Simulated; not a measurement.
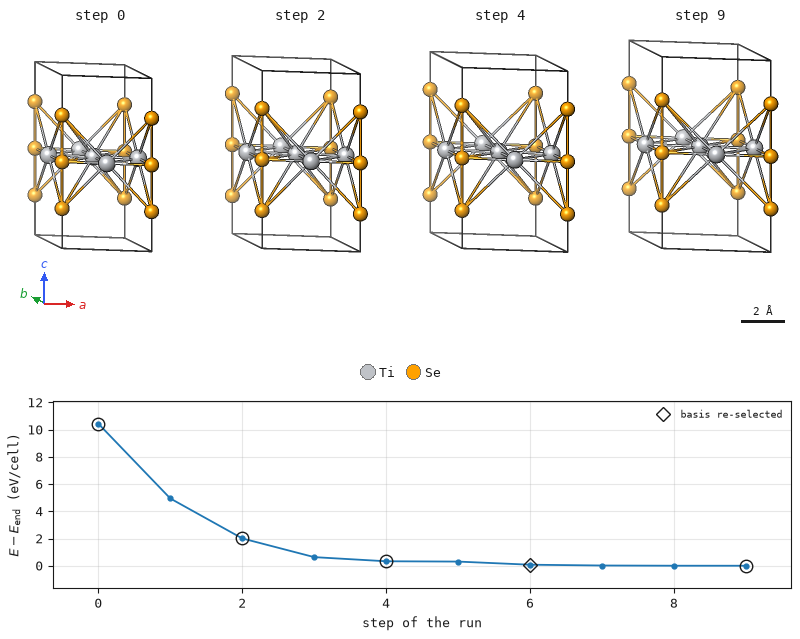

Frames of a relaxation of a crystal of TiSe (a generated structure, set up in P6/mmm) (coarse preliminary run), marked on the history of the run. Style: ball-and-stick. Shown: the cell of the calculation, slightly off an axis.

Computed with an electronic-structure code, DFT PBE, scalar-relativistic, plane waves, PAW. Set-up: plane-wave cutoff 420 eV; k-point mesh 6 × 6 × 2; occupations gaussian; smearing width 0.1 eV; collinear spin; cell and atoms relaxed; force threshold 0.04 eV/Å; at most 70 steps.

Q: What happens along the run?

A: The run was cut off at its time limit before the relaxation converged, so the last structure is only a point on the way. The largest moves relative to the cell, 0.044 Å, are those of Se atoms. Ti stays in place. Cell: a = b 4.296 → 5.216 Å (+21.4 %), c 8.193 → 9.065 Å (+10.6 %). Volume +63.1 %. Some distances before and after: Se–Ti 3.081 → 3.604 Å, Se–Ti 2.148 → 2.608 Å, Ti–Ti 2.148 → 2.608 Å, Se–Se 2.208 → 2.487 Å. The space group stays P6/mmm (No. 191). After 8 accepted moves (9 points after the start) the energy has fallen by 10.440 eV per cell of the calculation. Largest force component: 4.8 eV/Å at the start, 0.0065 eV/Å at the end. The pressure goes from 57.06 to −0.04 GPa. The SCF was repeated once at an unchanged geometry on a basis and grid sized afresh for the cell, which shifted the energy by 0.230 eV per cell of the calculation at most. The program noted that the starting moments weren't kept. Energy changes below include the shifts from bases selected anew. From step 0 to 2: Se atoms move most (0.15 Å), volume +23.7 %, energy −8.432 eV per cell of the calculation. From step 2 to 4: Se atoms move most (0.03 Å), volume +17.0 %, energy −1.679 eV per cell of the calculation. From step 4 to 9: Se atoms move most (0.14 Å), volume +12.6 %, energy −0.329 eV per cell of the calculation.

```json
{"step": "0", "E − E(0), meV/atom": "0.00", "largest force component, eV/Å": "4.8454", "pressure, GPa": "57.06", "volume, Å³/atom": "21.826", "note": ""}
{"step": "1", "E − E(0), meV/atom": "-915.94", "largest force component, eV/Å": "2.0431", "pressure, GPa": "31.37", "volume, Å³/atom": "24.395", "note": ""}
{"step": "2", "E − E(0), meV/atom": "-1405.41", "largest force component, eV/Å": "0.9432", "pressure, GPa": "16.08", "volume, Å³/atom": "27.001", "note": ""}
{"step": "3", "E − E(0), meV/atom": "-1634.57", "largest force component, eV/Å": "0.6045", "pressure, GPa": "5.93", "volume, Å³/atom": "29.991", "note": ""}
{"step": "4", "E − E(0), meV/atom": "-1685.23", "largest force component, eV/Å": "0.0821", "pressure, GPa": "1.42", "volume, Å³/atom": "31.604", "note": ""}
{"step": "5", "E − E(0), meV/atom": "-1689.13", "largest force component, eV/Å": "0.0045", "pressure, GPa": "-0.20", "volume, Å³/atom": "32.044", "note": ""}
{"step": "6", "E − E(0), meV/atom": "-1727.47", "largest force component, eV/Å": "0.0096", "pressure, GPa": "1.74", "volume, Å³/atom": "32.044", "note": "same geometry, new basis"}
{"step": "7", "E − E(0), meV/atom": "-1737.15", "largest force component, eV/Å": "0.0053", "pressure, GPa": "0.69", "volume, Å³/atom": "33.657", "note": ""}
{"step": "8", "E − E(0), meV/atom": "-1739.75", "largest force component, eV/Å": "0.0560", "pressure, GPa": "0.08", "volume, Å³/atom": "35.146", "note": ""}
{"step": "9", "E − E(0), meV/atom": "-1740.04", "largest force component, eV/Å": "0.0065", "pressure, GPa": "-0.04", "volume, Å³/atom": "35.593", "note": ""}
```

Limits of the set-up: without a dispersion correction the spacing of layers or molecules that only dispersion holds together is unreliable.
